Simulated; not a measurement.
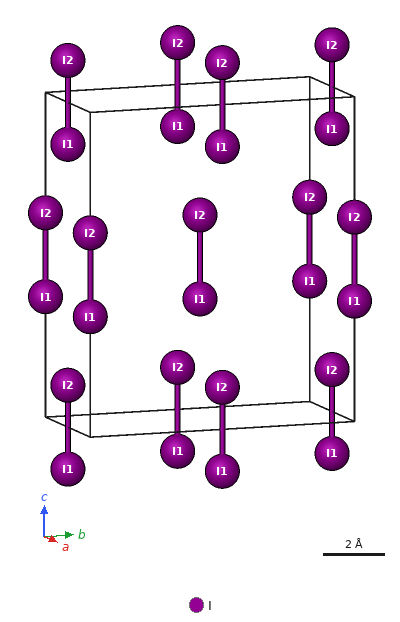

Fig. 1: The structure as given in the input (ball-and-stick view of the cell 4 times as large as that of the calculation, set on its symmetry axes, seen slightly off an axis; atoms are numbered from 1 in the order of the input). An atom can appear more than once, as a periodic image. Near neighbours in the periodic cell (some may lie outside the picture): I has 1 I at 2.82 Å.

## Geometry relaxation, with input and output: I (part 1 of 2)

- system: I (Fmmm, 2 atoms in the cell)
- method: DFT PBE, scalar-relativistic, plane waves, PAW, no spin polarisation

The structure was made by a generator, so it may or may not be a known phase. Figures and captions count atoms from 1; the log counts them from 0 in places.

## The program's output
```
Engine: dft, x86_64-unknown-linux-gnu
Pseudopotentials: kind: paw
Pseudopotential: I, paw, valence charge 17, recommended cutoff 420 eV (normal), I.paw
Functional definition: PBE
  parameter kappa = 0.804
  parameter beta = 0.06672455060314922
  exchange = pbe_x(kappa = kappa, mu = beta*pi^2/3)
  correlation = pbe_c(beta = beta)
Crystal: 2 atoms, lattice volume = 110.566 Å³
Basis set: ecut = 420 eV, 2167 PW (Γ), exchange–correlation on 96×80×72 points (8 copies of the dense FFT grid, shifted against one another)
Bands: 21, of which v1, the nominal top of the filled ones, is band 17 counted from 1 (16 counted from 0)
Symmetry: 8 space group operations
Space group: Fmmm (ITA 69), of the structure as read, at distance tolerance 4.8e-5 Å
k-points: 171 of 1000
Non-local potential: I, projectors of the file, l = 0: 2, l = 1: 2, l = 2: 2, l = 3: 2
PAW form: soft (Blöchl's): semilocal exchange-correlation on the pseudo side does not see the compensation charge
PAW one-centre angular grid: I, 590 points (default); XC on 64 Gauss nodes
Initial density: superposition of atomic densities (neutral atoms: chi_scale 0, normalization atom), corrected by the library's trained network
Initial wavefunctions: pseudopotential atomic-orbital guess
Functional: x = pbe(κ = 0.804, μ = 0.2195149727645171), c = pbe(β = 0.06672455060314922)
SCF iter   1: F=—  HF=-15025.688279 eV  |F-HF|=—  |Δ(HF+E_count)|=         —  Δρ=1.49e-3  dr2=2.27e-3  ethr=1.77e-3  ⟨swp⟩=7.9  Hψ=20881  notcnv=0
preconditioner: auto → none  [insulator: Δε(μ)=0.212 eV  Ē_g=10.167 eV  σ=0.010 eV  W_gap=1.00  n_scr=16 (ndim 8)  ℏωp=13.2 eV  f_vac=0.298  D(μ)=0.00/eV (n_scr^D=0)  ε∞_Penn≈2.7]
SCF iter   2: F=—  HF=-15025.687932 eV  |F-HF|=—  |Δ(HF+E_count)|=   3.47e-4  Δρ=7.08e-4  dr2=4.38e-4  ethr=6.68e-6  ⟨swp⟩=3.9  Hψ=9473  notcnv=0
SCF iter   3: F=—  HF=-15025.688199 eV  |F-HF|=—  |Δ(HF+E_count)|=   2.67e-4  Δρ=1.87e-4  dr2=3.38e-5  ethr=1.29e-6  ⟨swp⟩=3.0  Hψ=7228  notcnv=0
SCF iter   4: F=—  HF=-15025.688212 eV  |F-HF|=—  |Δ(HF+E_count)|=   1.29e-5  Δρ=6.61e-5  dr2=2.81e-6  ethr=9.94e-8  ⟨swp⟩=2.0  Hψ=6524  notcnv=0
SCF iter   5: F=—  HF=-15025.688219 eV  |F-HF|=—  |Δ(HF+E_count)|=   6.96e-6  Δρ=1.36e-5  dr2=2.84e-7  ethr=8.27e-9  ⟨swp⟩=3.0  Hψ=7822  notcnv=0
SCF iter   6: F=-15025.688219 eV  HF=-15025.688219 eV  |F-HF|=3.39e-8  |Δ(HF+E_count)|=   1.23e-7  Δρ=5.46e-6  dr2=5.48e-8  ethr=2.94e-10  ⟨swp⟩=7.4  Hψ=15771  notcnv=0
SCF 1 converged in 6 iterations: F = -15025.688219 eV  dr2 = 5.48e-8
  greatest PAW one-centre occupation: 0.999 electrons in one spin orbital (limit 2), on the I atom at site 1 (counted from 0), in its partial waves of l = 2
relax step   1: F+E_penalty+E_count = -15025.68821932 eV  Δ(F+E_penalty+E_count) = +0.000e0 eV  max|allowed force component| = 8.904e-4 eV/Å  Δτ_max = 0.0000 Å  P = +0.007 GPa  Ω = 110.566 Å³  (6 SCF iters, dr2 threshold 1.00e-7 eV, accepted)
Crystal: 2 atoms, lattice volume = 110.632 Å³
Initial density: handed on by an earlier stage of this run
Initial wavefunctions: those handed on with the density
iter 1 solved again at ethr=9.23e-10 eV; its pass at ethr=3.10e-3 eV (dr2=3.14e-7 eV) is discarded
SCF iter   1: F=—  HF=-15025.688220 eV  |F-HF|=—  |Δ(HF+E_count)|=         —  Δρ=1.12e-5  dr2=2.06e-7  ethr=9.23e-10  ⟨swp⟩=3.0  Hψ=22963  notcnv=0
preconditioner: auto → none  [insulator: Δε(μ)=0.209 eV  Ē_g=10.170 eV  σ=0.010 eV  W_gap=1.00  n_scr=16 (ndim 8)  ℏωp=13.2 eV  f_vac=0.298  D(μ)=0.00/eV (n_scr^D=0)  ε∞_Penn≈2.7]
SCF iter   2: F=—  HF=-15025.688220 eV  |F-HF|=—  |Δ(HF+E_count)|=   1.69e-7  Δρ=4.65e-6  dr2=2.72e-8  ethr=6.06e-10  ⟨swp⟩=3.0  Hψ=6823  notcnv=0
SCF iter   3: F=—  HF=-15025.688220 eV  |F-HF|=—  |Δ(HF+E_count)|=   1.78e-9  Δρ=2.12e-6  dr2=5.44e-9  ethr=8.01e-11  ⟨swp⟩=3.0  Hψ=7014  notcnv=0
SCF iter   4: F=-15025.688220 eV  HF=-15025.688220 eV  |F-HF|=3.35e-10  |Δ(HF+E_count)|=   1.44e-9  Δρ=6.50e-7  dr2=2.86e-10  ethr=1.70e-12  ⟨swp⟩=5.0  Hψ=18355  notcnv=0
SCF 2 converged in 4 iterations: F = -15025.688220 eV  dr2 = 2.86e-10
relax step   2: F+E_penalty+E_count = -15025.68822004 eV  Δ(F+E_penalty+E_count) = -7.245e-7 eV  max|allowed force component| = 5.984e-4 eV/Å  Δτ_max = 0.0000 Å  P = +0.006 GPa  Ω = 110.632 Å³  energy of the carried Pulay correction = -4.643e-6 eV  (4 SCF iters, dr2 threshold 5.78e-10 eV, accepted)
Crystal: 2 atoms, lattice volume = 111.540 Å³
Basis set: ecut = 420 eV, 2187 PW (Γ), exchange–correlation on 96×80×72 points (8 copies of the dense FFT grid, shifted against one another)
iter 1 solved again at ethr=4.64e-8 eV; its pass at ethr=3.10e-3 eV (dr2=1.58e-5 eV) is discarded
SCF iter   1: F=—  HF=-15025.688182 eV  |F-HF|=—  |Δ(HF+E_count)|=         —  Δρ=1.38e-4  dr2=2.99e-5  ethr=4.64e-8  ⟨swp⟩=3.3  Hψ=25073  notcnv=0
preconditioner: auto → none  [insulator: Δε(μ)=0.202 eV  Ē_g=10.165 eV  σ=0.010 eV  W_gap=1.00  n_scr=16 (ndim 8)  ℏωp=13.2 eV  f_vac=0.301  D(μ)=0.00/eV (n_scr^D=0)  ε∞_Penn≈2.7]
SCF iter   2: F=—  HF=-15025.688176 eV  |F-HF|=—  |Δ(HF+E_count)|=   6.31e-6  Δρ=5.42e-5  dr2=2.81e-6  ethr=4.64e-8  ⟨swp⟩=3.0  Hψ=6581  notcnv=0
SCF iter   3: F=—  HF=-15025.688197 eV  |F-HF|=—  |Δ(HF+E_count)|=   2.16e-5  Δρ=1.58e-5  dr2=1.97e-7  ethr=8.27e-9  ⟨swp⟩=2.0  Hψ=4732  notcnv=0
SCF iter   4: F=—  HF=-15025.688197 eV  |F-HF|=—  |Δ(HF+E_count)|=   1.45e-7  Δρ=5.05e-6  dr2=4.39e-8  ethr=5.78e-10  ⟨swp⟩=3.0  Hψ=6845  notcnv=0
SCF iter   5: F=—  HF=-15025.688197 eV  |F-HF|=—  |Δ(HF+E_count)|=   5.38e-9  Δρ=1.29e-6  dr2=3.19e-9  ethr=1.29e-10  ⟨swp⟩=2.0  Hψ=6498  notcnv=0
SCF iter   6: F=-15025.688197 eV  HF=-15025.688197 eV  |F-HF|=1.46e-11  |Δ(HF+E_count)|=  1.18e-10  Δρ=2.30e-7  dr2=5.40e-11  ethr=1.57e-12  ⟨swp⟩=5.9  Hψ=14631  notcnv=0
SCF 3 converged in 6 iterations: F = -15025.688197 eV  dr2 = 5.40e-11
relax step   3: F+E_penalty+E_count = -15025.68819738 eV  Δ(F+E_penalty+E_count) = +2.267e-5 eV  max|allowed force component| = 2.141e-3 eV/Å  Δτ_max = 0.0003 Å  P = -0.003 GPa  Ω = 111.540 Å³  energy of the carried Pulay correction = -6.734e-5 eV  (6 SCF iters, dr2 threshold 5.33e-10 eV, accepted)
Crystal: 2 atoms, lattice volume = 111.720 Å³
iter 1 solved again at ethr=8.73e-9 eV; its pass at ethr=3.10e-3 eV (dr2=2.97e-6 eV) is discarded
SCF iter   1: F=—  HF=-15025.688193 eV  |F-HF|=—  |Δ(HF+E_count)|=         —  Δρ=3.84e-5  dr2=2.07e-6  ethr=8.73e-9  ⟨swp⟩=3.0  Hψ=23416  notcnv=0
preconditioner: auto → none  [insulator: Δε(μ)=0.203 eV  Ē_g=10.162 eV  σ=0.010 eV  W_gap=1.00  n_scr=16 (ndim 8)  ℏωp=13.1 eV  f_vac=0.303  D(μ)=0.00/eV (n_scr^D=0)  ε∞_Penn≈2.7]
SCF iter   2: F=—  HF=-15025.688192 eV  |F-HF|=—  |Δ(HF+E_count)|=   6.27e-7  Δρ=1.43e-5  dr2=1.97e-7  ethr=6.07e-9  ⟨swp⟩=2.0  Hψ=4845  notcnv=0
SCF iter   3: F=—  HF=-15025.688192 eV  |F-HF|=—  |Δ(HF+E_count)|=   3.22e-8  Δρ=5.41e-6  dr2=3.38e-8  ethr=5.80e-10  ⟨swp⟩=3.0  Hψ=6433  notcnv=0
SCF iter   4: F=—  HF=-15025.688192 eV  |F-HF|=—  |Δ(HF+E_count)|=   2.89e-9  Δρ=2.02e-6  dr2=5.05e-9  ethr=9.94e-11  ⟨swp⟩=2.0  Hψ=6498  notcnv=0
SCF iter   5: F=-15025.688192 eV  HF=-15025.688192 eV  |F-HF|=1.22e-10  |Δ(HF+E_count)|=  8.11e-10  Δρ=4.60e-7  dr2=1.56e-10  ethr=1.95e-12  ⟨swp⟩=4.9  Hψ=17162  notcnv=0
SCF 4 converged in 5 iterations: F = -15025.688192 eV  dr2 = 1.56e-10
relax step   4: F+E_penalty+E_count = -15025.68819233 eV  Δ(F+E_penalty+E_count) = +5.051e-6 eV  max|allowed force component| = 1.138e-3 eV/Å  Δτ_max = 0.0002 Å  P = -0.003 GPa  Ω = 111.720 Å³  energy of the carried Pulay correction = -7.943e-5 eV  (5 SCF iters, dr2 threshold 6.63e-10 eV, accepted)
Crystal: 2 atoms, lattice volume = 112.082 Å³
Basis set: ecut = 420 eV, 2203 PW (Γ), exchange–correlation on 96×80×72 points (8 copies of the dense FFT grid, shifted against one another)
iter 1 solved again at ethr=5.87e-8 eV; its pass at ethr=3.10e-3 eV (dr2=2.00e-5 eV) is discarded
SCF iter   1: F=—  HF=-15025.688161 eV  |F-HF|=—  |Δ(HF+E_count)|=         —  Δρ=8.32e-5  dr2=9.96e-6  ethr=5.87e-8  ⟨swp⟩=3.0  Hψ=23638  notcnv=0
preconditioner: auto → none  [insulator: Δε(μ)=0.210 eV  Ē_g=10.160 eV  σ=0.010 eV  W_gap=1.00  n_scr=16 (ndim 8)  ℏωp=13.1 eV  f_vac=0.304  D(μ)=0.00/eV (n_scr^D=0)  ε∞_Penn≈2.7]
SCF iter   2: F=—  HF=-15025.688160 eV  |F-HF|=—  |Δ(HF+E_count)|=   9.84e-7  Δρ=3.31e-5  dr2=1.03e-6  ethr=2.93e-8  ⟨swp⟩=2.0  Hψ=4762  notcnv=0
SCF iter   3: F=—  HF=-15025.688181 eV  |F-HF|=—  |Δ(HF+E_count)|=   2.16e-5  Δρ=1.09e-5  dr2=1.11e-7  ethr=3.02e-9  ⟨swp⟩=2.0  Hψ=4840  notcnv=0
SCF iter   4: F=—  HF=-15025.688181 eV  |F-HF|=—  |Δ(HF+E_count)|=   2.97e-8  Δρ=4.31e-6  dr2=2.98e-8  ethr=3.27e-10  ⟨swp⟩=2.0  Hψ=6498  notcnv=0
SCF iter   5: F=—  HF=-15025.688181 eV  |F-HF|=—  |Δ(HF+E_count)|=   3.10e-9  Δρ=8.54e-7  dr2=7.61e-10  ethr=8.77e-11  ⟨swp⟩=2.0  Hψ=6498  notcnv=0
SCF iter   6: F=-15025.688181 eV  HF=-15025.688181 eV  |F-HF|=7.28e-12  |Δ(HF+E_count)|=  3.57e-10  Δρ=1.52e-7  dr2=1.24e-11  ethr=1.87e-12  ⟨swp⟩=5.9  Hψ=14635  notcnv=0
SCF 5 converged in 6 iterations: F = -15025.688181 eV  dr2 = 1.24e-11
relax step   5: F+E_penalty+E_count = -15025.68818136 eV  Δ(F+E_penalty+E_count) = +1.097e-5 eV  max|allowed force component| = 2.932e-4 eV/Å  Δτ_max = 0.0002 Å  P = -0.001 GPa  Ω = 112.082 Å³  energy of the carried Pulay correction = -1.036e-4 eV  (6 SCF iters, dr2 threshold 6.36e-10 eV, accepted)
Crystal: 2 atoms, lattice volume = 112.138 Å³
iter 1 solved again at ethr=6.84e-9 eV; its pass at ethr=3.10e-3 eV (dr2=2.32e-6 eV) is discarded
SCF iter   1: F=—  HF=-15025.688180 eV  |F-HF|=—  |Δ(HF+E_count)|=         —  Δρ=2.00e-5  dr2=4.88e-7  ethr=6.84e-9  ⟨swp⟩=3.0  Hψ=22959  notcnv=0
preconditioner: auto → none  [insulator: Δε(μ)=0.213 eV  Ē_g=10.159 eV  σ=0.010 eV  W_gap=1.00  n_scr=16 (ndim 8)  ℏωp=13.1 eV  f_vac=0.305  D(μ)=0.00/eV (n_scr^D=0)  ε∞_Penn≈2.7]
SCF iter   2: F=—  HF=-15025.688180 eV  |F-HF|=—  |Δ(HF+E_count)|=   1.66e-7  Δρ=9.32e-6  dr2=7.98e-8  ethr=1.44e-9  ⟨swp⟩=2.2  Hψ=4618  notcnv=0
SCF iter   3: F=—  HF=-15025.688180 eV  |F-HF|=—  |Δ(HF+E_count)|=   2.43e-8  Δρ=2.97e-6  dr2=1.42e-8  ethr=2.35e-10  ⟨swp⟩=2.7  Hψ=6086  notcnv=0
SCF iter   4: F=—  HF=-15025.688180 eV  |F-HF|=—  |Δ(HF+E_count)|=   2.00e-9  Δρ=9.59e-7  dr2=1.31e-9  ethr=4.18e-11  ⟨swp⟩=2.0  Hψ=6548  notcnv=0
SCF iter   5: F=—  HF=-15025.688180 eV  |F-HF|=—  |Δ(HF+E_count)|=  3.64e-11  Δρ=2.22e-7  dr2=3.60e-11  ethr=3.85e-12  ⟨swp⟩=3.0  Hψ=6498  notcnv=0
SCF iter   6: F=—  HF=-15025.688180 eV  |F-HF|=—  |Δ(HF+E_count)|=  2.73e-11  Δρ=4.02e-8  dr2=9.70e-13  ethr=1.06e-13 (applied; sched 1.00e-12)  ⟨swp⟩=2.0  Hψ=5180  notcnv=0
SCF iter   7: F=-15025.688180 eV  HF=-15025.688180 eV  |F-HF|=7.28e-12  |Δ(HF+E_count)|=  5.46e-12  Δρ=2.99e-9  dr2=8.69e-15  ethr=1.00e-12  ⟨swp⟩=5.5  Hψ=13172  notcnv=0
SCF 6 converged in 7 iterations: F = -15025.688180 eV  dr2 = 8.69e-15
relax step   6: F+E_penalty+E_count = -15025.68818005 eV  Δ(F+E_penalty+E_count) = +1.309e-6 eV  max|allowed force component| = 5.472e-4 eV/Å  Δτ_max = 0.0001 Å  P = -0.001 GPa  Ω = 112.138 Å³  energy of the carried Pulay correction = -1.074e-4 eV  (7 SCF iters, accepted)
Basis set: ecut = 420 eV, 2203 PW (Γ), exchange–correlation on 100×80×72 points (8 copies of the dense FFT grid, shifted against one another)
Initial wavefunctions: pseudopotential atomic-orbital guess (no wavefunctions were taken with the density)
iter 1 solved again at ethr=4.09e-7 eV; its pass at ethr=3.10e-3 eV (dr2=1.39e-4 eV) is discarded
```

Timing: the PBE cell relaxation behind this (2 atoms in its input) took 2.8 min of wall time on one thread of Intel Xeon at 2.7 GHz, with a peak memory of 0.65 GiB. The command was `dft run input.yaml --threads 1 --pin off --max-ram 2560MiB --backend cpu --events-out ev --progress --plain --runs-dir out`. The host was shared, and the program was a development build.
